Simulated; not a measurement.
## Nudged elastic band, with input and output: Al (part 2 of 2)

Al (defect cell, 31 atoms in the cell); DFT PBE, scalar-relativistic, plane waves, PAW, PAW set soft_1, no spin polarisation; cutoff 420 eV, 3×3×3 k-mesh, Fermi–Dirac smearing of 0.15 eV. One setting was made poor on purpose. It belongs to a series of runs on one base structure; here: band between the two ends.

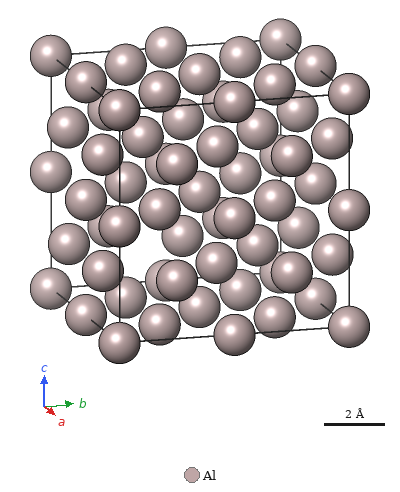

Figure 1. The input geometry (spheres-only view of the cell of the calculation, seen slightly off an axis). An atom can appear more than once, as a periodic image.

## Output, continued
```
--- Forces (eV/Å), atoms counted from 1 ---
  atom   1  Al     0.00021787     0.00102663     0.00021156
  atom   2  Al    -0.00105552    -0.00021611     0.00020246
  atom   3  Al     0.00252268    -0.00252347    -0.00001944
  atom   4  Al    -0.00094198    -0.00072354     0.00067837
  atom   5  Al    -0.00141898    -0.00186794    -0.00137738
  atom   6  Al     0.00176871     0.00133331    -0.00139174
  atom   7  Al     0.00071163     0.00094848     0.00072201
  atom   8  Al    -0.00297994    -0.00073922     0.00000320
  atom   9  Al     0.00075350     0.00301770    -0.00000645
  atom  10  Al     0.00020029     0.00105885    -0.00022289
  atom  11  Al    -0.00107685    -0.00019886    -0.00019419
  atom  12  Al    -0.00285298     0.00291137     0.00000483
  atom  13  Al     0.00083498    -0.00008240     0.00014310
  atom  14  Al     0.00006335    -0.00085192     0.00015631
  atom  15  Al    -0.00073438    -0.00304342    -0.00001816
  atom  16  Al    -0.00047872     0.00087334    -0.00006013
  atom  17  Al     0.00305662     0.00076554    -0.00001885
  atom  18  Al    -0.00091432    -0.00073254    -0.00070072
  atom  19  Al    -0.00139810    -0.00186349     0.00144663
  atom  20  Al     0.00178913     0.00132317     0.00142407
  atom  21  Al     0.00073822     0.00093462    -0.00071694
  atom  22  Al     0.00105202    -0.00182465    -0.00000713
  atom  23  Al     0.00165623    -0.00168037    -0.00001616
  atom  24  Al     0.00179775    -0.00107618    -0.00000035
  atom  25  Al    -0.00269480     0.00268968    -0.00000300
  atom  26  Al     0.00083290    -0.00006651    -0.00013615
  atom  27  Al     0.00004252    -0.00084313    -0.00012182
  atom  28  Al    -0.00200166     0.00067906     0.00000406
  atom  29  Al    -0.00155888     0.00158617     0.00001398
  atom  30  Al    -0.00072133     0.00203367     0.00000430
  atom  31  Al     0.00278959    -0.00284776    -0.00000415
  max |Σ_I F_I| component: 7.98e-7 eV/Å
--- Band table (eV; the first three rows and the last of 14) ---
  k-point 0: bands = ["-3.4139", "-1.3277", "-1.2871", "-1.2160", "-1.2121", "-1.0002", "-0.9866", "0.8625", "0.8761", "0.9079", "0.9294", "0.9632", "0.9716", "1.0080", "1.0199", "1.0450", "1.1190", "1.3027", "1.7435", "3.0586", "3.0900", "3.1598", "3.1751", "3.2062", "3.2516", "3.6009", "3.7009", "4.7857", "4.7944", "4.8295", "5.9208", "6.1068", "6.2237", "6.6499", "6.6800", "6.7211", "6.7353", "6.7663", "6.8361", "6.8756", "6.8917", "6.8952", "7.0508", "7.1276", "7.1997", "7.5450", "7.7996", "7.9012", "7.9648", "7.9807", "8.0169", "8.5109", "8.5859", "8.6378", "8.6525", "8.6791", "8.7330", "8.8251", "8.8482", "8.9218", "8.9489", "9.0034", "9.0535", "9.1093", "9.1274", "9.1981", "9.2195", "9.2250", "9.6674", "10.1317", "10.1864", "10.3541", "10.3638", "10.4179", "10.4349", "10.4487", "10.5523", "10.5627", "10.6704", "10.7001", "11.1583", "12.8443", "12.9282", "13.0615", "13.0836", "13.2367"]
  k-point 1: bands = ["-3.1833", "-2.3689", "-1.0859", "-0.9765", "-0.9573", "-0.8217", "-0.3332", "-0.2146", "-0.1550", "0.1604", "0.5441", "1.1655", "1.2416", "1.3131", "1.3301", "1.9041", "2.0545", "2.1596", "2.2117", "2.5676", "2.6792", "2.7557", "2.7896", "3.1109", "4.6781", "4.7252", "4.7825", "4.8455", "4.8798", "4.8844", "5.0256", "5.0536", "5.1361", "5.1705", "5.7699", "5.8640", "6.1629", "6.4427", "6.8218", "6.8472", "6.9390", "6.9500", "7.0574", "7.0622", "7.0823", "7.1205", "7.1423", "7.4539", "7.8691", "7.8772", "7.8885", "8.0859", "8.2634", "8.4193", "8.4223", "8.4925", "8.5035", "8.6968", "8.7821", "8.9977", "9.3281", "9.3797", "9.6787", "9.8281", "10.1142", "10.4654", "10.5135", "10.5544", "10.6427", "10.6752", "10.7115", "10.7898", "10.8300", "10.8316", "11.1985", "11.6026", "11.8536", "11.8672", "11.9653", "12.0773", "12.2086", "12.2276", "12.5267", "12.6157", "12.7180", "12.7510"]
  k-point 2: bands = ["-3.1681", "-2.4211", "-1.0140", "-0.9691", "-0.9360", "-0.8162", "-0.2779", "-0.2274", "-0.1575", "-0.0036", "0.5454", "1.2222", "1.2311", "1.2870", "1.4462", "1.9633", "1.9708", "2.0288", "2.1670", "2.6385", "2.6981", "2.7275", "2.7983", "3.1549", "4.7323", "4.7480", "4.8073", "4.8426", "4.8443", "4.9381", "4.9875", "5.0589", "5.0822", "5.2010", "5.7126", "5.7401", "6.3159", "6.3580", "6.8298", "6.8778", "6.8918", "6.9518", "7.0229", "7.0946", "7.1482", "7.1611", "7.2460", "7.4086", "7.6774", "7.7752", "7.8709", "8.1440", "8.3422", "8.4197", "8.5023", "8.5401", "8.6247", "8.7506", "8.7533", "9.2466", "9.2501", "9.2896", "9.3720", "9.9855", "10.0842", "10.4162", "10.4742", "10.5179", "10.5500", "10.6419", "10.6987", "10.7053", "10.8431", "10.8715", "11.1284", "11.8140", "11.8880", "11.9588", "11.9664", "11.9990", "12.1479", "12.2382", "12.5201", "12.5632", "12.6428", "12.6632"]
  k-point 13: bands = ["-2.6920", "-2.0195", "-1.9451", "-1.8111", "-1.2572", "-1.2055", "-0.9358", "-0.3716", "0.9196", "0.9848", "1.1042", "1.6415", "1.6656", "1.6815", "1.7362", "1.9207", "2.0451", "2.4649", "2.5191", "2.6086", "3.1599", "3.1600", "3.2554", "3.7766", "3.8008", "3.8567", "3.9827", "4.0236", "4.0823", "4.3802", "4.4761", "4.7200", "4.7511", "4.8310", "5.0941", "5.3733", "5.4725", "5.5743", "6.6243", "6.6689", "6.7077", "6.7771", "6.8324", "6.9601", "7.3437", "7.4318", "7.4513", "7.5391", "7.5973", "7.7891", "8.1761", "8.6755", "8.6799", "8.8725", "9.1019", "9.1290", "9.2020", "9.4211", "9.5901", "9.6146", "9.6971", "9.7396", "9.7504", "9.8367", "9.8992", "10.0092", "10.2431", "10.3150", "10.3732", "10.5288", "10.6630", "10.7351", "12.2012", "12.2477", "12.3314", "12.3337", "12.3996", "12.4018", "12.4705", "12.5147", "12.5304", "12.5332", "12.6218", "12.6920", "12.7865", "12.8985"]
this run last wrote the band of iteration 4 to [file]; this run last wrote the band within `neb.f_tol` of iteration 3 to [file]
--- NEB band (3 images, 4 band iterations, 40 SCF iterations) ---
  forward barrier  = 0.629518 eV
  backward barrier = 0.627799 eV
  lagrangian_above_aufbau_ev (what the smearing adds, to first order; not taken off the barriers): saddle image -0.442574 eV, end points -0.397051 and -0.400460 eV
  climbing image's point = of an order that was not read
  energies are F+E_penalty+E_count in eV, relative to image 0
  image     s (Å)  Δ vs image 0  max|band force component| (eV/Å)
      0    0.0000      0.000000                                 —
  *   1    1.4435      0.629518                          3.082e-3
      2    2.8853      0.001719                                 —
  climbing-image geometry (image 1):
  cell:  # Å, volume = 531.4410 Å³
    - [8.1, 0.0, 0.0]
    - [0.0, 8.1, 0.0]
    - [0.0, 0.0, 8.1]
  atoms:
    - { symbol: Al, position: [0.500902552870264, 0.0032716514540996706, 0.004757564232796326] }
    - { symbol: Al, position: [0.7463572033827709, 0.24872443924642978, 0.004759645409697351] }
    - { symbol: Al, position: [0.7480276526495161, 0.0015970638095722744, 0.24969267467931178] }
    - { symbol: Al, position: [-0.00106754827724393, -0.0013286025467119523, -0.00024621868816912437] }
    - { symbol: Al, position: [0.24418838450746724, 0.2439371566297734, -0.01824617551921266] }
    - { symbol: Al, position: [0.5056893799279923, 0.5054365937702138, -0.018231169295212422] }
    - { symbol: Al, position: [0.750956203588967, 0.7506938668094737, -0.00024791465710790423] }
    - { symbol: Al, position: [0.2546737288169799, 0.00727359070103604, 0.24969189682451043] }
    - { symbol: Al, position: [0.7423539274803682, 0.49495135713994864, 0.2496923095730253] }
    - { symbol: Al, position: [0.5009027269051531, 0.0032704115320147512, 0.4946276179060547] }
    - { symbol: Al, position: [0.7463574105934959, 0.24872387611836275, 0.4946247509430754] }
    - { symbol: Al, position: [0.7501557029797099, -0.000531221140924752, 0.7496925625276909] }
    - { symbol: Al, position: [0.0035373989187044894, 0.5006550334559671, 0.004766413347420087] }
    - { symbol: Al, position: [0.24897366499081797, 0.7460913254562568, 0.00476778646365671] }
    - { symbol: Al, position: [0.007522979835562946, 0.2544161066768562, 0.24969224600459158] }
    - { symbol: Al, position: [0.37486153521422294, 0.374734272277857, 0.24969276781740676] }
    - { symbol: Al, position: [0.4952106858455217, 0.7421038993049179, 0.24969208474542678] }
    - { symbol: Al, position: [-0.0010685665593329905, -0.0013290775423729518, 0.49963155929698255] }
    - { symbol: Al, position: [0.24418727995805672, 0.2439355922516687, 0.5176287948160612] }
    - { symbol: Al, position: [0.5056893229551912, 0.5054368358196384, 0.5176150298847737] }
    - { symbol: Al, position: [0.7509554102720079, 0.7506938218087995, 0.4996323197958959] }
    - { symbol: Al, position: [0.2488050570934022, -0.00923130531853577, 0.7496921531676997] }
    - { symbol: Al, position: [0.5029954755149658, 0.24663691392304443, 0.7496919846918783] }
    - { symbol: Al, position: [0.7588538676817053, 0.5008249504284737, 0.7496920019188283] }
    - { symbol: Al, position: [0.0018551706575703954, 0.7477707217149323, 0.24969218058266654] }
    - { symbol: Al, position: [0.003537214109630596, 0.500654601256275, 0.4946173838104701] }
    - { symbol: Al, position: [0.24897393944597007, 0.7460910662144162, 0.49461484742827977] }
    - { symbol: Al, position: [-0.00897105972417655, 0.2485644624907216, 0.7496921247032876] }
    - { symbol: Al, position: [0.24688771265906365, 0.5027424592984988, 0.7496910195551895] }
    - { symbol: Al, position: [0.5010643566155344, 0.7585898407593066, 0.7496923068253888] }
    - { symbol: Al, position: [-0.0002709709098579821, 0.7499005461999917, 0.7496920012076375] }
```

## The last band as extended XYZ (Å, eV, eV/Å)
```
31
Lattice="8.1000 0.0000 0.0000 0.0000 8.1000 0.0000 0.0000 0.0000 8.1000" Properties=species:S:1:pos:R:3:forces:R:3 image=0 energy=-16662.80440
Al    4.0492    0.0160    0.0163   -0.0009   0.0009  -0.0009
Al    6.0521    2.0201    0.0169    0.0006   0.0006  -0.0011
Al    6.0527    0.0162    2.0197    0.0000   0.0000   0.0012
Al   -0.0013   -0.0104   -0.0100    0.0007   0.0007   0.0005
Al    2.0462    2.0196    0.0174   -0.0015  -0.0005  -0.0028
Al    4.0486    4.0238    0.0163    0.0013   0.0000   0.0005
Al    6.0781    6.0704   -0.0100    0.0012  -0.0007  -0.0009
Al    2.0453    0.0153    2.0200   -0.0002   0.0013   0.0000
Al    6.0527    4.0246    2.0197    0.0006  -0.0020  -0.0001
Al    4.0489    0.0163    4.0230    0.0013   0.0006   0.0017
Al    6.0528    2.0210    4.0228   -0.0004  -0.0028   0.0003
Al    6.0792   -0.0073    6.0692   -0.0013  -0.0058   0.0013
Al   -0.0009    4.0488   -0.0098   -0.0001   0.0016   0.0000
Al    2.0193    6.0693   -0.0089   -0.0013   0.0009  -0.0029
Al   -0.0003    2.0192    2.0192   -0.0023   0.0013   0.0026
Al    2.0455    4.0228    2.0209    0.0003   0.0012  -0.0010
Al    4.0485    6.0697    2.0201    0.0017   0.0003   0.0009
Al   -0.0006   -0.0098    4.0489   -0.0004   0.0003   0.0023
Al    2.0465    2.0197    4.0239   -0.0029   0.0002  -0.0011
Al    4.0499    4.0244    4.0238   -0.0022  -0.0002   0.0004
Al    6.0792    6.0710    4.0501   -0.0010  -0.0024  -0.0007
Al    2.0185   -0.0101    6.0705    0.0017  -0.0001  -0.0005
Al    4.0483    2.0203    6.0697    0.0022  -0.0009   0.0009
Al    6.0782    4.0497    6.0705    0.0012   0.0002  -0.0012
Al   -0.0012    6.0687    2.0196    0.0006   0.0023   0.0014
Al   -0.0010    4.0486    4.0496   -0.0002   0.0025   0.0009
Al    2.0188    6.0696    4.0504    0.0003   0.0005  -0.0015
Al   -0.0004    2.0201    6.0701   -0.0003   0.0003  -0.0003
Al    2.0196    4.0502    6.0702   -0.0009  -0.0015  -0.0001
Al    4.0490    6.0711    6.0698    0.0004  -0.0010   0.0005
Al   -0.0020    6.0693    6.0702    0.0019   0.0022  -0.0005
31
Lattice="8.1000 0.0000 0.0000 0.0000 8.1000 0.0000 0.0000 0.0000 8.1000" Properties=species:S:1:pos:R:3:forces:R:3 image=1 energy=-16662.17488
Al    4.0573    0.0265    0.0385    0.0002   0.0010   0.0002
Al    6.0455    2.0147    0.0386   -0.0011  -0.0002   0.0002
Al    6.0590    0.0129    2.0225    0.0025  -0.0025   0.0000
Al   -0.0086   -0.0108   -0.0020   -0.0009  -0.0007   0.0007
Al    1.9779    1.9759   -0.1478   -0.0014  -0.0019  -0.0014
Al    4.0961    4.0940   -0.1477    0.0018   0.0013  -0.0014
Al    6.0827    6.0806   -0.0020    0.0007   0.0009   0.0007
Al    2.0629    0.0589    2.0225   -0.0030  -0.0007   0.0000
Al    6.0131    4.0091    2.0225    0.0008   0.0030   0.0000
Al    4.0573    0.0265    4.0065    0.0002   0.0011  -0.0002
Al    6.0455    2.0147    4.0065   -0.0011  -0.0002  -0.0002
Al    6.0763   -0.0043    6.0725   -0.0029   0.0029   0.0000
Al    0.0287    4.0553    0.0386    0.0008  -0.0001   0.0001
Al    2.0167    6.0433    0.0386    0.0001  -0.0009   0.0002
Al    0.0609    2.0608    2.0225   -0.0007  -0.0030   0.0000
Al    3.0364    3.0353    2.0225   -0.0005   0.0009  -0.0001
Al    4.0112    6.0110    2.0225    0.0031   0.0008   0.0000
Al   -0.0087   -0.0108    4.0470   -0.0009  -0.0007  -0.0007
Al    1.9779    1.9759    4.1928   -0.0014  -0.0019   0.0014
Al    4.0961    4.0940    4.1927    0.0018   0.0013   0.0014
Al    6.0827    6.0806    4.0470    0.0007   0.0009  -0.0007
Al    2.0153   -0.0748    6.0725    0.0011  -0.0018   0.0000
Al    4.0743    1.9978    6.0725    0.0017  -0.0017   0.0000
Al    6.1467    4.0567    6.0725    0.0018  -0.0011   0.0000
Al    0.0150    6.0569    2.0225   -0.0027   0.0027   0.0000
Al    0.0287    4.0553    4.0064    0.0008  -0.0001  -0.0001
Al    2.0167    6.0433    4.0064    0.0000  -0.0008  -0.0001
Al   -0.0727    2.0134    6.0725   -0.0020   0.0007   0.0000
Al    1.9998    4.0722    6.0725   -0.0016   0.0016   0.0000
Al    4.0586    6.1446    6.0725   -0.0007   0.0020   0.0000
Al   -0.0022    6.0742    6.0725    0.0028  -0.0028   0.0000
31
Lattice="8.1000 0.0000 0.0000 0.0000 8.1000 0.0000 0.0000 0.0000 8.1000" Properties=species:S:1:pos:R:3:forces:R:3 image=2 energy=-16662.80268
Al    4.0566    0.0000   -0.0066   -0.0175   0.0000   0.0175
Al    6.0750    2.0184   -0.0066    0.0000   0.0175   0.0175
Al    6.0750    0.0000    2.0250    0.0000   0.0000   0.0000
Al   -0.0066    0.0000   -0.0066    0.0175   0.0000   0.0175
Al    2.0250    2.0509    0.0259    0.0000  -0.0252  -0.0252
Al    4.0241    4.0500    0.0259    0.0252   0.0000  -0.0252
Al    6.0750    6.0816   -0.0066    0.0000  -0.0175   0.0175
Al    2.0250    0.0000    2.0250    0.0000   0.0000   0.0000
Al    6.0750    4.0500    2.0250    0.0000   0.0000   0.0000
Al    4.0566    0.0000    4.0566   -0.0175   0.0000  -0.0175
Al    6.0750    2.0184    4.0566    0.0000   0.0175  -0.0175
Al    6.0750    0.0000    6.0750    0.0000   0.0000   0.0000
Al    0.0259    4.0500    0.0259   -0.0252   0.0000  -0.0252
Al    2.0250    6.0491    0.0259    0.0000   0.0252  -0.0252
Al    0.0259    2.0509    2.0250   -0.0252  -0.0252   0.0000
Al    4.0241    2.0509    2.0250    0.0252  -0.0252   0.0000
Al    4.0241    6.0491    2.0250    0.0252   0.0252   0.0000
Al   -0.0066    0.0000    4.0566    0.0175   0.0000  -0.0175
Al    2.0250    2.0509    4.0241    0.0000  -0.0252   0.0252
Al    4.0241    4.0500    4.0241    0.0252   0.0000   0.0252
Al    6.0750    6.0816    4.0566    0.0000  -0.0175  -0.0175
Al    2.0250    0.0000    6.0750    0.0000   0.0000   0.0000
Al    4.0566    2.0184    6.0750   -0.0175   0.0175   0.0000
Al    6.0750    4.0500    6.0750    0.0000   0.0000   0.0000
Al    0.0259    6.0491    2.0250   -0.0252   0.0252   0.0000
Al    0.0259    4.0500    4.0241   -0.0252   0.0000   0.0252
Al    2.0250    6.0491    4.0241    0.0000   0.0252   0.0252
Al   -0.0066    2.0184    6.0750    0.0175   0.0175   0.0000
Al    2.0250    4.0500    6.0750    0.0000   0.0000   0.0000
Al    4.0566    6.0816    6.0750   -0.0175  -0.0175   0.0000
Al   -0.0066    6.0816    6.0750    0.0175  -0.0175   0.0000
```

## Results in brief

```csv
quantity,value
outcome,converged
"highest image above the start",0.629 eV
"highest image above the end",0.628 eV
electrons treated,93
hardware,"4 threads of Arm Neoverse V2, 24 GiB of memory available, shared host"
wall time,93 s (CPU time 6.1 min)
peak memory,1.8 GiB
```

## Remarks

A deliberately poor setting: few images. Whether the highest image is a saddle point, and of what order, was not checked.
